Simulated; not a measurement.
Input

```
crystal:
  lattice:
    - [4.0286256282, 0.0, 0.0]
    - [-2.0143128141, 3.4888921364, 0.0]
    - [0.0, 0.0, 6.4543928025]
  atoms:
    - { symbol: Mg, position: [0.3333333333, 0.6666666667, -0.0028727188] }
    - { symbol: Mg, position: [0.6666666667, 0.3333333333, 0.4971272812] }
    - { symbol: S, position: [0.3333333333, 0.6666666667, 0.3778727188] }
    - { symbol: S, position: [0.6666666667, 0.3333333333, 0.8778727188] }
kpoints:
  mp_grid: { grid: [6, 6, 4] }
  band_path:
    path:
      - [0.0, 0.0, 0.0]
      - [0.5, 0.0, 0.0]
      - [0.3333333333, 0.3333333333, 0.0]
      - [0.0, 0.0, 0.5]
      - [0.5, 0.0, 0.5]
      - [0.3333333333, 0.3333333333, 0.5]
    npoints: 1
hamiltonian:
  xc: hse06
scf:
  occupations: { method: fixed }
  n_extra_bands: 5
output:
  forces: true
  stress: true
  eigenvalues: true
  write_density: true
  write_potential: true
  elf: true
  volumetric_format: npy
```

Launched as:

```sh
dft run input.yaml --threads 2 --pin off --max-ram 2211MiB --backend cpu --events-out ev --progress --plain --runs-dir out
```

Below, planes, directions and counts refer to the conventional cell (a = 4.03 Å, b = 4.03 Å, c = 6.45 Å, α = 90.00°, β = 90.00°, γ = 120.00°).

Space group P6₃mc; started from the wurtzite prototype, which need not be the ambient phase.

These are results of DFT, HSE06, plane waves, PAW, not measurements.

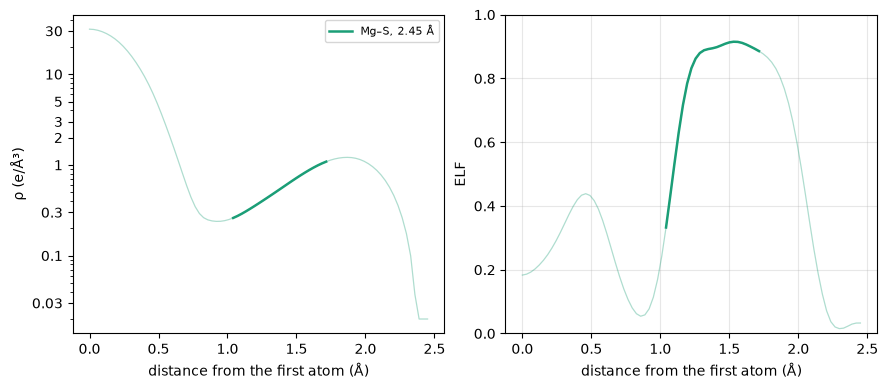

MgS. Valence charge density (pseudo) and electron localisation function along straight lines between neighbouring atoms. Thin, pale parts lie inside the atomic spheres.

The density is the valence pseudo-density of a PAW calculation; it isn't the true density close to the nuclei.

Question: What can be read from the curves?

Answer: Mg–S (2.45 Å): ρ is about 0.38 e/Å³ halfway; the ELF peaks at about 0.90 in the valence shell of S, 0.9 Å from its nucleus, and falls to about 0.05 next to Mg; a largely ionic contact.

Cost: the HSE06 single point behind this (4 atoms in its input) took 68 s (wall time) on 2 threads of Arm Neoverse V2, with a peak memory of 1.8 GiB. The host was shared, so the time is rough. The program was a development build.
